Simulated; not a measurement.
The cell of AlGaAs2 (I-42d). Source of the atomic positions: coordinates from a relaxation with DFT, r2SCAN+rVV10, plane waves, PAW.

```yaml
crystal:
  lattice:
    - [5.65602, 0.00000, 0.00000]
    - [0.00000, 5.65602, 0.00000]
    - [0.00000, 0.00000, 11.31674]
  atoms:
    - { symbol: Al, position: [0.50000, 0.50000, 0.00000] }
    - { symbol: Al, position: [0.50000, 0.00000, 0.25000] }
    - { symbol: Ga, position: [0.00000, 0.50000, 0.25000] }
    - { symbol: Ga, position: [0.00000, 0.00000, 0.00000] }
    - { symbol: As, position: [0.75010, 0.75000, 0.12500] }
    - { symbol: As, position: [0.25000, 0.74990, 0.37500] }
    - { symbol: As, position: [0.24990, 0.25000, 0.12500] }
    - { symbol: As, position: [0.75000, 0.25010, 0.37500] }
    - { symbol: Al, position: [0.00000, 0.00000, 0.50000] }
    - { symbol: Al, position: [0.00000, 0.50000, 0.75000] }
    - { symbol: Ga, position: [0.50000, 0.00000, 0.75000] }
    - { symbol: Ga, position: [0.50000, 0.50000, 0.50000] }
    - { symbol: As, position: [0.25010, 0.25000, 0.62500] }
    - { symbol: As, position: [0.75000, 0.24990, 0.87500] }
    - { symbol: As, position: [0.74990, 0.75000, 0.62500] }
    - { symbol: As, position: [0.25000, 0.75010, 0.87500] }
```

### Take as void every point where the procrystal density (the sum of the densities of spherically averaged neutral Hartree-Fock atoms) is below 0.01 e/bohr³. What do the voids look like?

The voids take about 15 % of the cell (56 Å³ of 362.0 Å³) and are bounded by about 180 Å² of surface per cell. Where they connect, they form a three-dimensional network.

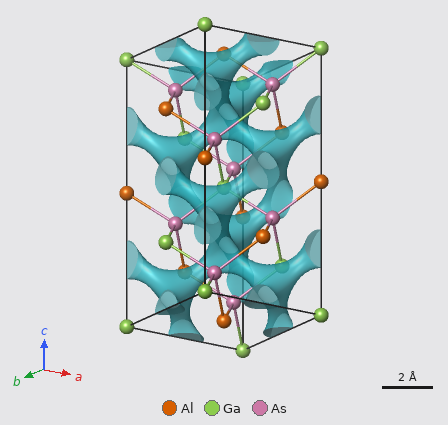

The voids drawn in 1×1×1 cells, view from a free direction. Pale faces close the region where the drawn box cuts it.

The r2SCAN+rVV10 relaxation behind this (8 atoms in its input) took 75 s (wall time) on 2 threads of AMD EPYC 7R13 (Zen 3), with a peak memory of 1.6 GiB. Launch command: `dft run input.yaml --threads 2 --pin off --max-ram 18432MiB --backend cpu --events-out ev --progress --plain --runs-dir out`. The host was shared with other jobs. The program was a development build.
